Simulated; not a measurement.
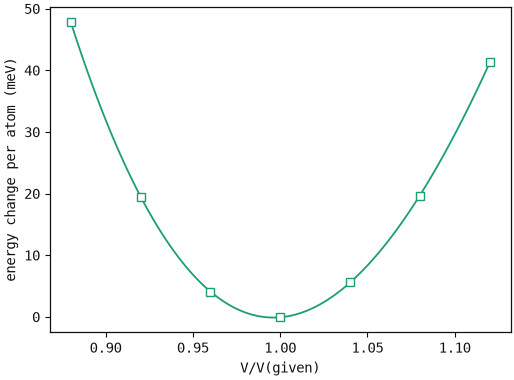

Plotted: energy change per atom against V/V(given).

Method: plane-wave DFT, scalar-relativistic PAW made under PBE with cores redone for the functional, no dispersion; the given relaxed cell is scaled uniformly, energy at zero smearing counts from the unscaled cell, pressure at the given Fermi-Dirac smearing is positive in compression. Level: PBEsol, no spin polarisation.

> For which of these solids was it computed?
A. Bi, P6_3/mmc (No. 194), 30.1 Å³/atom
B. Li, Fd-3m (No. 227), 25.6 Å³/atom
C. Hf, Fd-3m (No. 227), 32.4 Å³/atom

C, Hf: energy change per atom from 0.00 meV to 47.87 meV, V0 32.25 Å³/atom, B0 30.6 GPa. The others give: Bi, energy change per atom from 0.00 meV to 98.89 meV, V0 29.98 Å³/atom, B0 60.8 GPa; Li, energy change per atom from 0.00 meV to 6.38 meV, V0 25.32 Å³/atom, B0 5.47 GPa.

Cost: 21 timed runs behind this (PBEsol equation of state; inputs of 2 atoms) needed 0.33 to 3.2 s of wall time each (median 2 s), on 2 threads (processor not recorded). The program was a development build.
